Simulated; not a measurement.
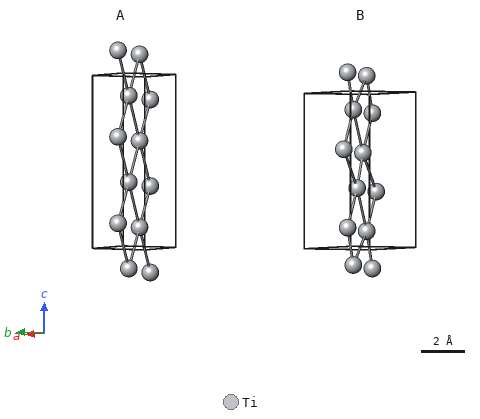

Two geometries of solid Ti (built on the iodine_64 type) (coarse preliminary run), drawn at one scale. One is the start of a relaxation, the other its converged end. The picture is a ball-and-stick view of the cell of the calculation, seen from a free direction.

Computed with an electronic-structure code, DFT PBEsol, scalar-relativistic, plane waves, PAW. Set-up: plane-wave cutoff 420 eV; k-point mesh 6 × 6 × 4; occupations gaussian; smearing width 0.1 eV; no spin polarisation; cell and atoms relaxed; force threshold 0.04 eV/Å; at most 70 steps.

Which one is relaxed?

Answer. Structure A is the relaxed one. Case: iodine type (Cmce, No. 64). After 9 accepted moves (11 points after the start) the energy has fallen by 511 meV per atom. The largest force component goes from 1.7 to 0.00066 eV/Å. Pressure: −4.21 GPa at the start and 0.00 GPa at the end. At 2 points the geometry stayed and the basis and grid were re-selected for the new cell (energy shift of 4.1 meV per atom at most each time). The largest moves relative to the cell, 0.41 Å, are those of Ti atoms. The volume changes by −6.4 %, with a = b 3.256 → 2.863 Å (−12.1 %), c 7.323 → 8.153 Å (+11.3 %), γ 66.9° → 89.8°. Some distances before and after: Ti–Ti 2.024 → 2.870 Å, Ti–Ti 3.343 → 2.875 Å, Ti–Ti 3.291 → 2.875 Å, Ti–Ti 3.256 → 2.863 Å. Among the angles between lasting bonds that change: Ti–Ti–Ti 105.2° → 90.5°, Ti–Ti–Ti 167.0° → 180.0°, Ti–Ti–Ti 169.5° → 180.0°. The space group (tolerance 0.01 Å) goes from Cmce (No. 64) to Fmmm (No. 69).

The PBEsol cell relaxation behind this (4 atoms in its input) took 55 s (wall time) on one thread (processor not recorded). The program was a development build.
